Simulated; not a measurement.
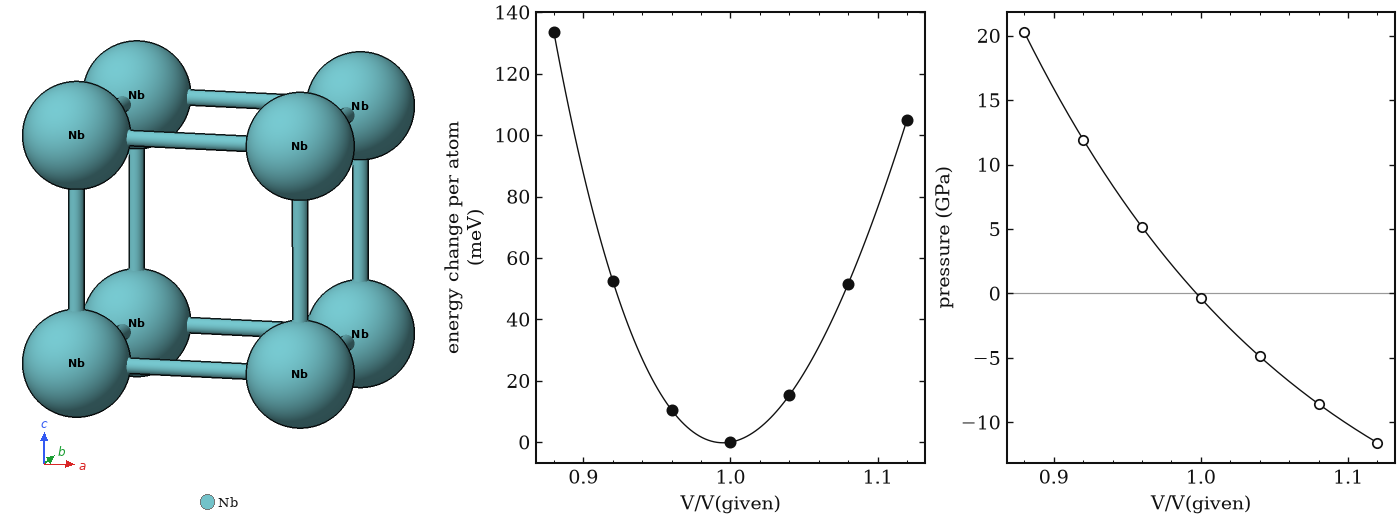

The picture above shows the energy change per atom and pressure against V/V(given) for Nb, space group Pm-3m (No. 221). The conventional cell is drawn beside the plot.

The given structure:
```
Nb
1.0
     2.73273    0.00000    0.00000
     0.00000    2.73273    0.00000
     0.00000    0.00000    2.73273
Nb
1
Direct
  0.00000 0.00000 0.00000
```

How it was computed, with an electronic-structure code: plane-wave DFT, scalar-relativistic PAW made under PBE with cores redone for the functional, no dispersion; the given relaxed cell is scaled uniformly, energy at zero smearing counts from the unscaled cell, pressure at the given Fermi-Dirac smearing is positive in compression. Level: revPBE, no spin polarisation.

| setting | value |
| --- | --- |
| wave cutoff | 420 eV |
| smearing width | 0.1 eV |
| k mesh | 13×13×13 |

V(given) is 20.41 Å³/atom.

Q: What equilibrium volume and bulk modulus follow from the curve?

A: A third-order Birch–Murnaghan fit gives V0 = 20.30 Å³/atom, B0 = 128 GPa and B′ = 4.1.

Q: What does the pressure do across the range?

A: It falls from 20.26 GPa at V/V(given) 0.88 to −11.59 GPa at 1.12, and changes sign near 1.00.

Cost: 7 timed runs behind this (revPBE equation of state) needed 1 to 1.5 s of wall time each (median 1.1 s), on 2 threads (processor not recorded). The program was a development build.
